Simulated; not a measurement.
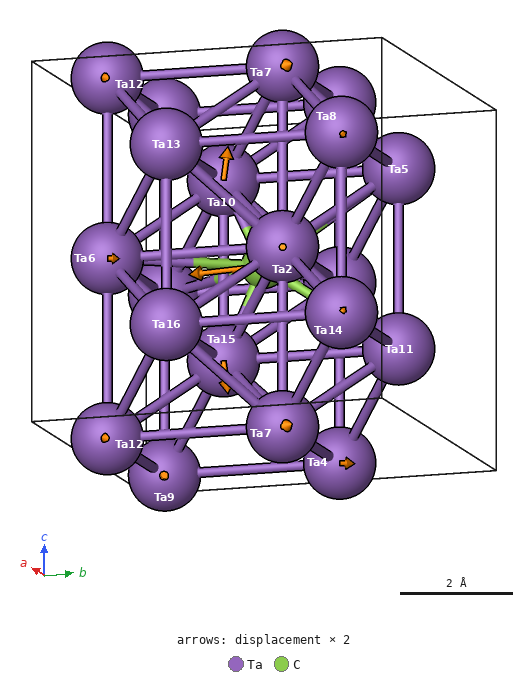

A relaxation of a defect cell of composition Ta16C. The starting structure is drawn; orange arrows show the displacements, 2 times their true length.

A ball-and-stick model of the cell of the calculation (origin shifted), seen from a free direction.

It is an interstitial C in bcc Ta. The run was meant to prepare an end point of a later path (interstitial hop) calculation, from a guessed geometry; whether the relaxed structure still is that end point isn't judged here.

All numbers below come from DFT PBE, scalar-relativistic, plane waves, PAW.

Input file:
```yaml
crystal:
  lattice:
    - [6.62, 0.0, 0.0]
    - [0.0, 6.62, 0.0]
    - [0.0, 0.0, 6.62]
  atoms:
    - { symbol: Ta, position: [0.0, 0.0, 0.0] }
    - { symbol: Ta, position: [0.5, 0.0, 0.0] }
    - { symbol: Ta, position: [0.0, 0.5, 0.0] }
    - { symbol: Ta, position: [0.0, 0.0, 0.5] }
    - { symbol: Ta, position: [0.25, 0.25, 0.25] }
    - { symbol: Ta, position: [0.5, 0.5, 0.0] }
    - { symbol: Ta, position: [0.5, 0.0, 0.5] }
    - { symbol: Ta, position: [0.75, 0.25, 0.25] }
    - { symbol: Ta, position: [0.0, 0.5, 0.5] }
    - { symbol: Ta, position: [0.25, 0.75, 0.25] }
    - { symbol: Ta, position: [0.25, 0.25, 0.75] }
    - { symbol: Ta, position: [0.5, 0.5, 0.5] }
    - { symbol: Ta, position: [0.75, 0.75, 0.25] }
    - { symbol: Ta, position: [0.75, 0.25, 0.75] }
    - { symbol: Ta, position: [0.25, 0.75, 0.75] }
    - { symbol: Ta, position: [0.75, 0.75, 0.75] }
    - { symbol: C, position: [0.2581892, 0.8682444, 0.0037027] }
basis:
  ecutwfc: 420.0
kpoints:
  mp_grid: { grid: [3, 3, 3] }
hamiltonian:
  xc: pbe
scf:
  occupations: { method: fermi_dirac, width: 0.15 }
  lower_state_search: "off"
relax:
  f_tol: 0.03
  max_steps: 60
  adjacent_minimum: "off"
```

Command:
```bash
dft run input.yaml --threads 4 --pin off --max-ram 10240MiB --backend cpu --events-out ev --progress --plain --runs-dir out
```

Which element moves most?

Carbon: up to 0.74 Å, against 0.32 Å for tantalum.

What did the optimiser do to the structure, and how much energy did it gain?

After 7 geometry steps the energy has fallen by 3.398 eV per cell of the calculation. Largest force component: 7.2 eV/Å at the start, 0.0054 eV/Å at the end. The atom that moves furthest is C17 (0.74 Å along −b). By element the largest moves are C 0.74 Å, Ta 0.32 Å. The cell stays as it was. Among the contacts that change: Ta3–C17 2.977 → 2.259 Å, Ta5–C17 3.008 → 3.703 Å, Ta11–C17 3.035 → 3.703 Å, Ta6–C17 2.916 → 2.259 Å. Bond angles that change, for instance: Ta10–C17–Ta15 129.3° → 179.9°, Ta1–C17–Ta2 124.4° → 90.0°, Ta1–C17–Ta6 150.3° → 180.0°.

Limits of the set-up: the periodic images lie only 6.6 Å apart, so the values are limited by the cell's size.

Cost: the PBE relaxation behind this (17 atoms in its input) took 53 s of wall time on 4 threads of AMD EPYC 9R14 (Zen 4), with a peak memory of 1.2 GiB. The host was shared with other jobs. The program was a development build.
